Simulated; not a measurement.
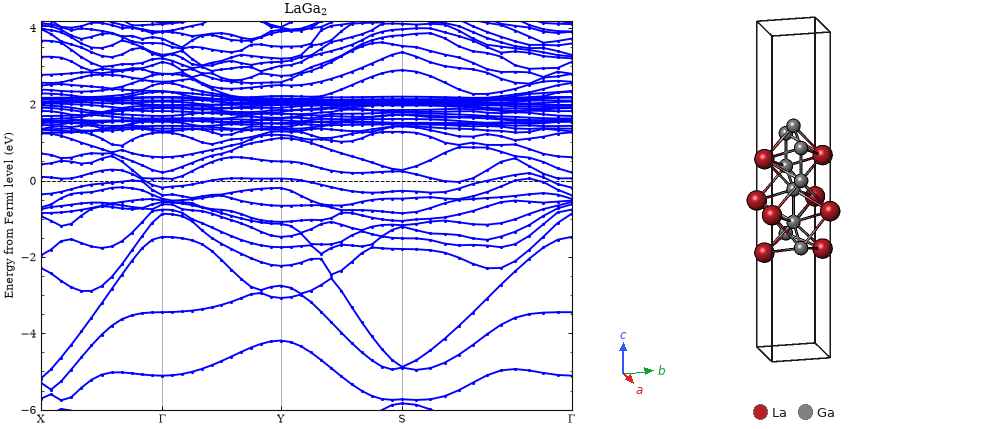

Write a caption that states what the plot shows.

Band structure of a (100) slab cut from LaGa₂ (P6/mmm), ended by Ga above and La below, 9 atoms in the cell, beside the structure. Method: DFT PBE, scalar-relativistic, plane waves, PAW, no spin polarisation, 8×8×1 k mesh, 420 eV cutoff. Energies are counted from the Fermi level.

A metal: bands cross the Fermi level along this path. At Γ the nearest levels lie 0.19 eV below and 0.06 eV above the Fermi level. 4 bands within 1.5 eV of the Fermi level are narrower than 0.3 eV along the path; they lie between 1.2 and 1.5 eV and signal localised states.

The PBE single point behind this (9 atoms in its input) needed 2.4 min on 4 threads of Arm Neoverse V1, with a peak memory of 2.3 GiB. The host was shared, and the program was a development build.
